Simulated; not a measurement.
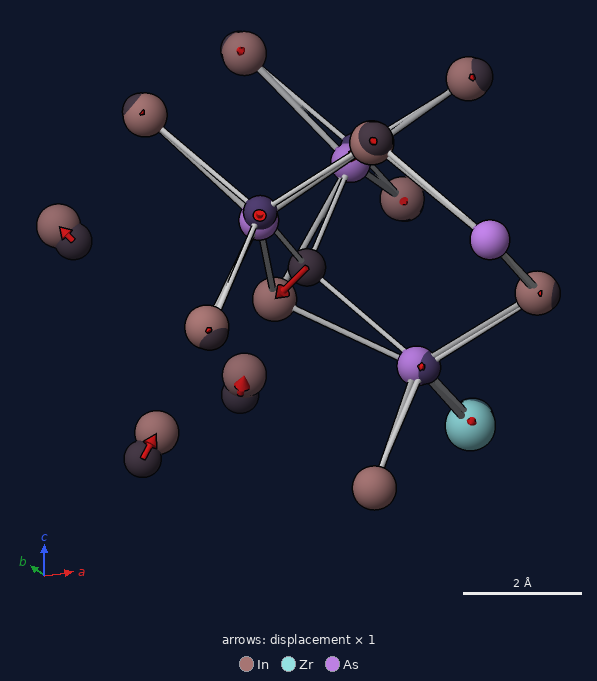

This is a relaxation of a defect cell of composition In31ZrAs31. The starting structure is drawn faded, the final one solid; red arrows show the displacements, at their true length.

Style: ball-and-stick. Shown: the atoms within 5.0 Å of the atom that moves most (axes of the cell of the calculation (origin shifted)), from a free direction.

These are results of DFT, PBEsol, PAW, plane waves, not measurements. Set-up: plane-wave cutoff 420 eV; k-point mesh 1 × 1 × 1; mesh shifted by (0.25, 0.25, 0.25); no spin polarisation; atoms relaxed in a fixed cell; force threshold 0.03 eV/Å; at most 80 steps.

Describe the change and its energy.

After 15 geometry steps the energy has fallen by 1.194 eV per cell of the calculation. The largest force component goes from 0.62 to 0.013 eV/Å. The forces were under the threshold at step 10 (counted from 0), but the run went on from there. The atom that moves furthest is an In atom (0.90 Å along [−2 2 −3]). By element the largest moves are In 0.90 Å, As 0.30 Å, Zr 0.15 Å. The cell stays as it was. Some distances before and after: As–In 2.636 → 2.873 Å, As–In 2.630 → 2.801 Å, As–In 2.644 → 2.785 Å, As–In 2.593 → 2.699 Å. Bond angles that change, for instance: As–In–As 108.5° → 86.2°, In–As–In 110.3° → 131.7°, As–In–As 109.4° → 91.6°. Cost: 16 s on 1 × NVIDIA GB200 with 8 threads of Arm Neoverse-V2, peak memory 2.2 GiB.
